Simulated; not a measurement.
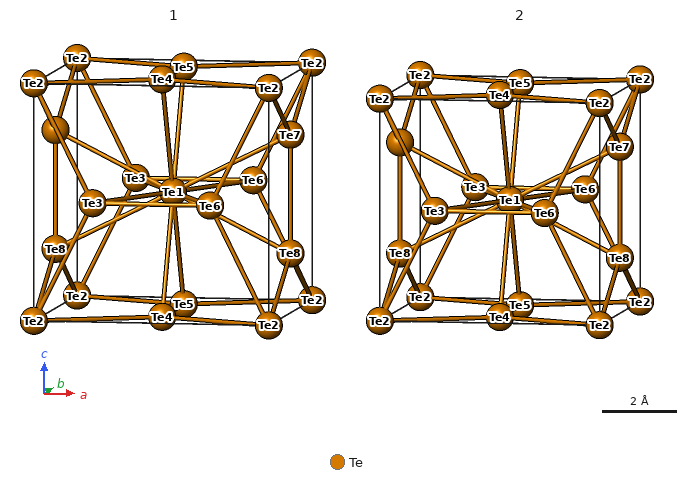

Two geometries of a crystal of Te (built on the beta-tungsten (A15)_223 type) (coarse preliminary run), drawn at one scale. One is the start of a relaxation, the other its converged end. The picture is a ball-and-stick view of the cell of the calculation, seen slightly off an axis.

Theory: DFT PBEsol, scalar-relativistic, plane waves, PAW. Set-up: plane-wave cutoff 420 eV; k-point mesh 4 × 4 × 4; occupations gaussian; smearing width 0.1 eV; no spin polarisation; cell and atoms relaxed; force threshold 0.04 eV/Å; at most 70 steps.

Which of the two is the end point?

Answer. Structure 2 is the relaxed one. Case: beta-tungsten (A15) type (Pm-3n, No. 223). After 3 accepted moves (4 points after the start) the energy has fallen by 181 meV per atom. All forces vanish by symmetry, so only the cell relaxes. Pressure: −7.59 GPa at the start and −0.20 GPa at the end. At 1 point the geometry stayed and the basis and grid were re-selected for the new cell (energy shift of 0.9 meV per atom at most each time). The atoms keep their places relative to the cell (all moves are under 0.005 Å). The drawn cell changes as follows: a = b = c 6.467 → 6.048 Å (−6.5 %); the volume changes by −18.2 %. Near-neighbour distances that change, for instance: Te1–Te3 3.615 → 3.381 Å, Te3–Te6 3.233 → 3.024 Å. The space group stays Pm-3n (No. 223). The run took roughly 40 core-seconds on a shared host.
